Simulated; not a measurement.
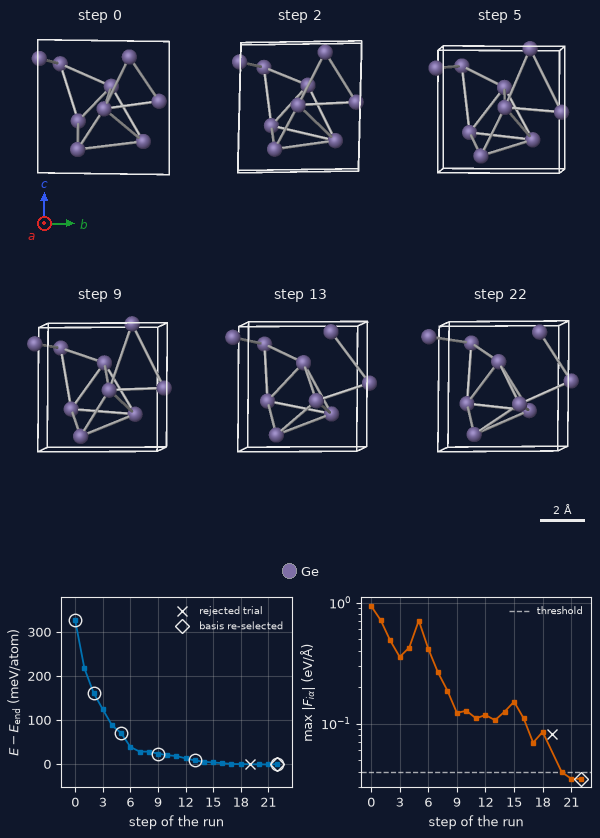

Frames of a relaxation of an amorphous cell of composition Ge (coarse preliminary run), marked on the history of the run. A ball-and-stick model of the cell of the calculation, seen along the a axis.

Case: atoms packed at random at 1.00 times the crystal's volume.

Method: DFT PBE, scalar-relativistic, plane waves, PAW. (plane-wave cutoff 420 eV; k-point mesh 2 × 2 × 2; occupations gaussian; smearing width 0.1 eV; mesh shifted by (0.5, 0.5, 0.5); no spin polarisation; cell and atoms relaxed; force threshold 0.04 eV/Å; at most 70 steps)

Question: What happens along the run?

Answer: Over 20 accepted moves (22 points after the start) the energy falls by 326 meV per atom. The largest force component goes from 0.94 to 0.035 eV/Å. Pressure: −2.44 GPa at the start and −0.04 GPa at the end. The line search rejected the trial step at point 19 of the run, counted from 0. At 1 point the geometry stayed and the basis and grid were re-selected for the new cell (energy shift of 0.8 meV per atom at most each time). A Ge atom moves most relative to the cell: 1.04 Å roughly along [0 1 −1]. The volume changes by −20.4 %, with a 5.897 → 5.584 Å (−5.3 %), b 6.055 → 5.604 Å (−7.4 %), c 6.096 → 5.728 Å (−6.0 %), α 91.4° → 89.5°, β 94.3° → 89.9°, γ 82.5° → 72.8°. Near-neighbour distances that change, for instance: Ge–Ge 4.975 → 3.136 Å, Ge–Ge 4.537 → 2.955 Å, Ge–Ge 4.303 → 2.754 Å, Ge–Ge 4.635 → 3.147 Å. Bond angles that change, for instance: Ge–Ge–Ge 158.9° → 101.6°, Ge–Ge–Ge 165.9° → 129.2°, Ge–Ge–Ge 131.2° → 164.7°. Energy changes below include the shifts from bases selected anew. From step 0 to 2: a Ge atom moves most (0.33 Å), volume −13.6 %, energy −165 meV per atom. From step 2 to 5: a Ge atom moves most (0.49 Å), volume −7.4 %, energy −91.3 meV per atom. From step 5 to 9: a Ge atom moves most (0.28 Å), volume −1.3 %, energy −46.5 meV per atom. From step 9 to 13: a Ge atom moves most (0.61 Å), energy −15.6 meV per atom. From step 13 to 22: a Ge atom moves most (0.37 Å), volume +0.8 %, energy −8.3 meV per atom.

Limits of the set-up: the k-point mesh may be coarse for a cell with partly filled bands; the periodic images lie only 5.9 Å apart, so the values are limited by the cell's size.

Time and hardware: the PBE cell relaxation behind this (9 atoms in its input) needed 77 s of wall time on 2 threads of Arm Neoverse V2, with a peak memory of 0.48 GiB. Command: `dft run input.yaml --threads 2 --pin off --max-ram 5120MiB --backend cpu --events-out ev --progress --plain --runs-dir out`. The host was shared with other jobs. The program was a development build.
